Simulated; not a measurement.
System: Rb₂S, space group Fm-3m (No. 225) (cell built by us, not taken from a database).

Input of the run:
```
crystal:
  lattice:
    - [0.0, 3.8370661213, 3.8370661213]
    - [3.8370661213, 0.0, 3.8370661213]
    - [3.8370661213, 3.8370661213, 0.0]
  atoms:
    - { symbol: S, position: [0.0, 0.0, 0.0] }
    - { symbol: Rb, position: [0.25, 0.25, 0.25] }
    - { symbol: Rb, position: [0.75, 0.75, 0.75] }
kpoints:
  mp_grid: { grid: [6, 6, 6] }
hamiltonian:
  xc: pbesol
scf:
  occupations: { method: fixed }
phonons:
  method: dfpt
  dielectric: true
  qpoints: [[0, 0, 0]]
  rigid_motions: translations
```

Command:
```bash
dft run input.yaml --threads 2 --pin off --max-ram 2211MiB --backend cpu --events-out ev --progress --plain --runs-dir out
```

Calculation: Born effective charges by linear response at the zone centre, in units of the proton charge, Cartesian axes of the given cell; DFT, PBEsol, plane waves, PAW. Level: PBEsol, no spin polarisation.

periodic directions 3; potentials PAW; wave cutoff 420 eV; k mesh 6×6×6.

Describe the result: the mean Born effective charge of each atom. The cases: S; Rb 1; Rb 2.

The largest in size is that of S, −1.99 e, and the charges add up to 0.00 e. The charges are isotropic.

| atom | mean Born effective charge (e) |
| --- | --- |
| S | −1.993 |
| Rb 1 | 0.996 |
| Rb 2 | 0.996 |

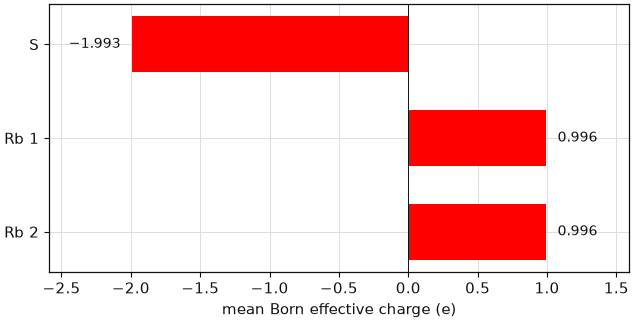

Time and hardware: the PBEsol phonon run behind this took 52 s of wall time on 2 threads of Intel Xeon Platinum 8375C (Ice Lake). The host was shared with other jobs. The program was a development build.
